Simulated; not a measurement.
System: CsH, space group P6_3/mmc, 4 atoms in the cell, relaxed with r2SCAN; a = 5.339 Å, c = 6.352 Å (hexagonal axes). Starting point: PBE, built-in PAW set, no spin polarisation, no spin-orbit coupling, 6×6×2 k mesh, 420 eV cutoff, fixed occupations. Many-body step: G0W0 with empty bands 468, screening cutoff 120 eV and frequency treatment contour deformation.

In PBE the smallest gap over these k points is 2.97 eV, with direct gaps of 3.08 eV at L, 3.47 eV at (0.00, 0.33, 0.00) and 3.59 eV at H.

Question: What does G0W0 give?

Answer: Over the k points that were corrected, the smallest gap goes from 2.97 eV in PBE (H to (0.00, 0.33, 0.00)) to 4.75 eV in G0W0 (H to (0.00, 0.33, 0.00)), a change of +1.78 eV (+60 %). Counted from the valence top, the lowest empty level moves by +1.89 eV at L, +1.78 eV at (0.00, 0.33, 0.00) and +1.83 eV at H; over the 13 points that were corrected the shifts run from +1.70 to +1.94 eV: a spread of 0.24 eV on a mean of 1.83 eV, so one scissor shift describes this level only roughly. The quasiparticle weight (renormalisation factor) lies between 0.72 and 0.82 for the top filled and first empty levels.

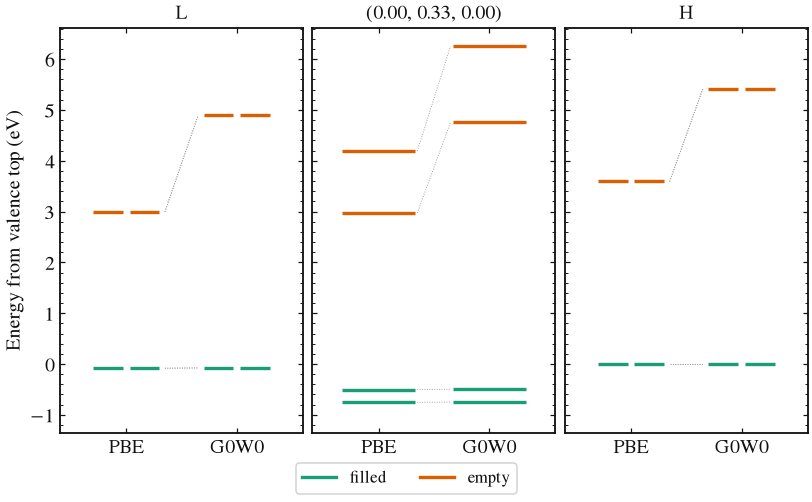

Levels at L, (0.00, 0.33, 0.00) and H in PBE and in G0W0, each set counted from its own valence top. Only the states that were corrected are drawn, so degenerate partners can be missing.

```csv
k point,PBE direct gap (eV),G0W0 direct gap (eV)
L,3.08,4.97
"(0.00, 0.33, 0.00)",3.47,5.25
H,3.59,5.42
```

The k mesh is coarse (spacing up to 0.49 Å⁻¹), so the values aren't converged. Spin-orbit coupling is left out, which matters for Cs. The usual form of CsH is rocksalt. Bands, cutoffs and mesh are finite, so these values aren't at the basis limit.

Time and hardware: the run behind this (4 atoms in its input) took 11 min of wall time on 2 threads (processor not recorded). The program was a development build.
